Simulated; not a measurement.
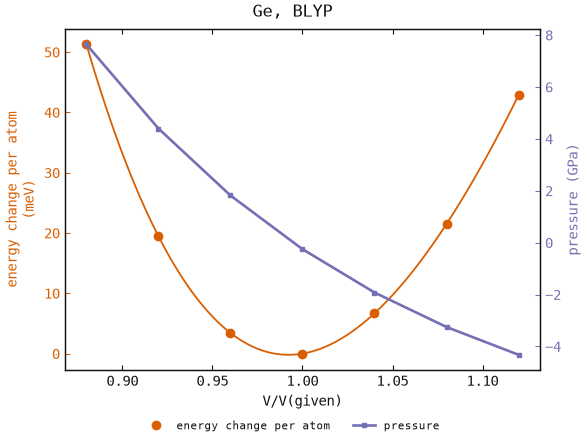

Figure. Energy change per atom and pressure against V/V(given) for Ge, space group Im-3m (No. 229).

V(given) is 21.55 Å³/atom.

A third-order Birch–Murnaghan fit gives V0 = 21.38 Å³/atom, B0 = 48.5 GPa and B′ = 4.5. The energy change per atom is 51.27 meV at V/V(given) 0.88 and 42.84 meV at 1.12; the lowest computed point is at V/V(given) 1.00 (0.00 meV), in a single well. The pressure falls from 7.64 GPa at V/V(given) 0.88 to −4.32 GPa at 1.12, and changes sign near 1.00.

How it was computed, with an electronic-structure code: plane-wave DFT, scalar-relativistic PAW made under PBE with cores redone for the functional, no dispersion; the given relaxed cell is scaled uniformly, energy at zero smearing counts from the unscaled cell, pressure at the given Fermi-Dirac smearing is positive in compression. Level: BLYP, no spin polarisation.

wave cutoff 420 eV; smearing width 0.1 eV; k mesh 14×14×14.

Cell as given: a = 3.036 Å, b = 3.036 Å, c = 3.036 Å, α = 109.47°, β = 109.47°, γ = 109.47°; 1 atom.

Time and hardware: 7 timed runs behind this (BLYP equation of state) needed 0.67 to 1.1 s of wall time each (median 0.8 s), on 2 threads (processor not recorded). The program was a development build.
